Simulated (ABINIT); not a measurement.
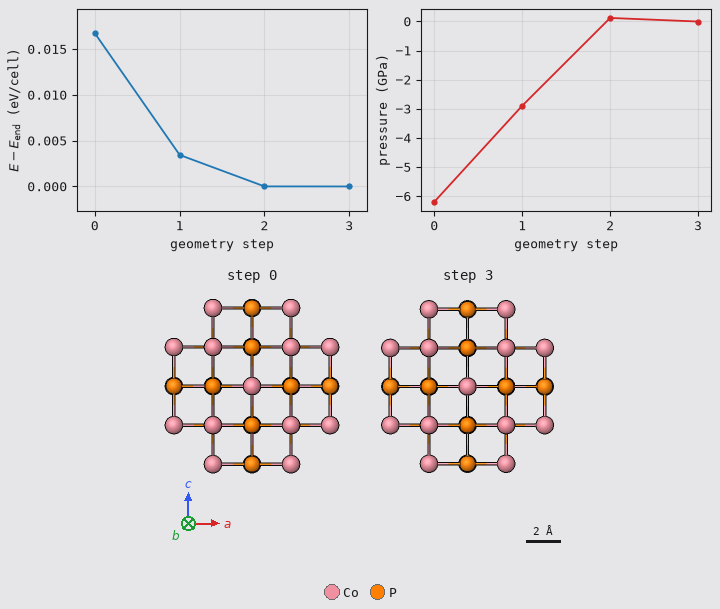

First and last geometry of a relaxation of solid CoP (a generated structure, set up in Fm-3m), with the history of the run. The picture is a ball-and-stick view of the conventional cell (4 times the calculation's cell), seen along the b axis. Lengths and directions refer to the drawn axes.

The run lets cell and atoms move.

The calculation used Kohn-Sham DFT of a periodic cell, PBEsol, JTH PAW PBE v2.0 in ABINIT.

The input:
```
# Pseudopotentials
pp_dirpath "./"
pseudos "Co.GGA_PBE-JTH.xml, P.GGA_PBE-JTH.xml"

# Structure
acell 3.2679505578 3.2679505578 3.2679505578 Angstrom
rprim
     0.0000000000     0.7071067812     0.7071067812
     0.7071067812     0.0000000000     0.7071067812
     0.7071067812     0.7071067812     0.0000000000
ntypat 2
znucl 27 15
natom 2
typat 1 2
chkprim 0
chksymtnons 0
tolsym 1.0e-6
xred
            1/2            1/2            1/2
            0.0            0.0            0.0

# Plane-wave basis
ecut 26.0
pawecutdg 48.0
pawxcdev 0
ecutsm 0.5

# k points
kptopt 1
ngkpt 8 8 8
nshiftk 1
shiftk 0.0 0.0 0.0

# Exchange and correlation
ixc -116133

# Bands and occupations
nband 16
occopt 3
tsmear 0.00183747

# Spin
nsppol 2
spinat
     0.0000000000     0.0000000000     2.0000000000
     0.0000000000     0.0000000000     0.0000000000

# SCF cycle
nstep 80
tolvrs 1.0e-10

# Output
iomode 3
prteig 0
prtebands 0
prtwf 0
prtden 0

# Relaxation
ionmov 2
optcell 2
ntime 50
tolmxf 2.0e-5
dilatmx 1.08
```

Run as
```bash
abinit run.abi > log 2>&1
```

### Did the run converge, and what did it change?

It converged. No atom moves by more than 0.005 Å relative to the cell. The volume changes by −3.4 %, with a = b = c 4.622 → 4.569 Å (−1.1 %). Near-neighbour distances that change, for instance: Co–P 2.311 → 2.284 Å. The space group stays Fm-3m (No. 225). After 3 geometry steps the energy has fallen by 16.7 meV per cell of the calculation. All forces vanish by symmetry, so only the cell relaxes. Pressure: −6.19 GPa at the start and 0.00 GPa at the end. The run took 4.4 min on 1 thread of Arm Neoverse V1, with other jobs on the host, peak memory 0.17 GiB.

Limits of the set-up: only the magnetic order of this start and cell was tried (total moment 0.0 μB per cell).
